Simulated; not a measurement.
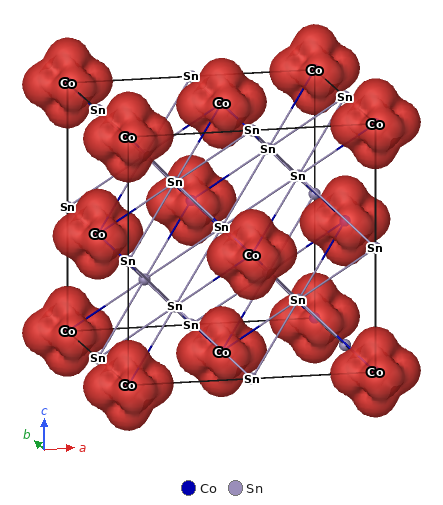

The picture shows: CoSn3. Isosurfaces of the magnetisation density (up minus down) at +0.03 (red) and −0.03 e/Å³ (blue), seen slightly off an axis. Sticks mark near contacts.

Space group Fm-3m; started from the BiF3 (D0_3)_225 prototype, which need not be the ambient phase; spin-polarised.

These are results of DFT r2SCAN, scalar-relativistic, plane waves, PAW, not measurements.

In a PAW calculation such maps are meaningful between the atoms, not at the nuclei.

> Describe the spin distribution.

The largest spin moments sit on Co: +2.1 μB (×4) in one cell of 16 atoms: parallel main moments, as the calculation's own cell holds one site of this kind. The cell of the calculation (4 atoms) carries 1.9 μB of net spin moment. Only one sign reaches the isovalue.

Time and hardware: the r2SCAN cell relaxation behind this (4 atoms in its input) needed 4.7 min on one thread of Intel Xeon 6975P-C (Granite Rapids), with a peak memory of 1.1 GiB. The host was shared with other jobs. The program was a development build.
